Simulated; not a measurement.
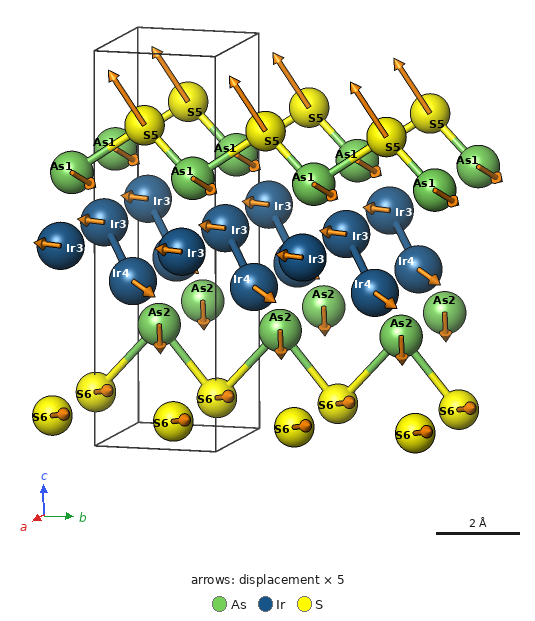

A relaxation of crystalline AsIrS (built on the AlClO-59 type type). The starting structure is drawn; orange arrows show the displacements (the part carried along by the change of the cell is left out), magnified 5 times.

The picture is a ball-and-stick view of the cell of the calculation, repeated 2 × 3 × 1 with one cell outlined, seen slightly off an axis.

Case: shaken.

The calculation used DFT, PBEsol, plane waves, PAW.

Input file:
```yaml
crystal:
  lattice:
    - [3.7839710056, -0.0049801433, 0.0137848356]
    - [-0.003989906, 3.0655176408, -0.0043331065]
    - [0.035979641, -0.014116719, 9.7501881243]
  atoms:
    - { symbol: As, position: [0.5415575596, 0.0091378908, 0.7245212332] }
    - { symbol: As, position: [0.0131804936, 0.5379808963, 0.3157135814] }
    - { symbol: Ir, position: [0.0046037696, 0.0826110448, 0.5674004561] }
    - { symbol: Ir, position: [0.4846897658, 0.4917374585, 0.4532369669] }
    - { symbol: S, position: [0.4889463399, 0.5921046614, 0.8494552141] }
    - { symbol: S, position: [-0.0448144887, -0.0070164264, 0.1335681792] }
kpoints:
  mp_grid: { grid: [4, 6, 2] }
hamiltonian:
  xc: pbesol
scf:
  occupations: { method: fermi_dirac, width: 0.05 }
relax:
  f_tol: 0.01
  cell: {}
  max_steps: 120
```

Launched with:
```bash
dft run input.yaml --threads 2 --pin off --max-ram 2211MiB --backend cpu --events-out ev --progress --plain --runs-dir out
```

Q: Atoms of which element are displaced furthest, and by how much?

A: Sulfur: up to 0.33 Å, against 0.21 Å for arsenic.

Q: What did the optimiser do to the structure, and how much energy did it gain?

A: The largest move relative to the cell is that of S5, 0.33 Å roughly along [0 −2 1]. By element the largest moves are S 0.33 Å, As 0.21 Å, Ir 0.15 Å. The drawn cell changes as follows: a 3.784 → 3.791 Å (+0.2 %), b 3.066 → 3.043 Å (−0.7 %), c 9.750 → 9.955 Å (+2.1 %), α 90.2° → 90.0°, β 89.6° → 90.0°, γ 90.2° → 90.0°; the volume changes by +1.5 %. Near-neighbour distances that change, for instance: As1–S5 1.778 → 2.219 Å, Ir3–Ir4 2.465 → 2.715 Å, As2–S6 2.445 → 2.219 Å, Ir3–Ir4 (another image) 2.897 → 2.715 Å. Bond angles that change, for instance: As1–S5–As1 101.5° → 86.6°, S5–As1–S5 101.5° → 86.6°, As2–S6–As2 80.9° → 86.6°. The space group (tolerance 0.01 Å) goes from P1 (No. 1) to Pmmn (No. 59). After 7 accepted moves (8 points after the start) the energy has fallen by 615 meV per atom. The largest force component goes from 13 to 0.0011 eV/Å. Pressure: 17.99 GPa at the start and 0.00 GPa at the end. At 1 point the geometry stayed and the basis and grid were re-selected for the new cell (energy shift of less than 0.05 meV per atom at most each time).

Limits of the set-up: the k-point mesh may be coarse for a cell with partly filled bands; without a dispersion correction the spacing of layers or molecules that only dispersion holds together is unreliable.

Time and hardware: a run of the PBEsol relaxation behind this (6 atoms in its input) needed 61 s of wall time on 2 threads of Arm Neoverse V1, with a peak memory of 0.43 GiB. The host was shared with other jobs. The program was a development build.
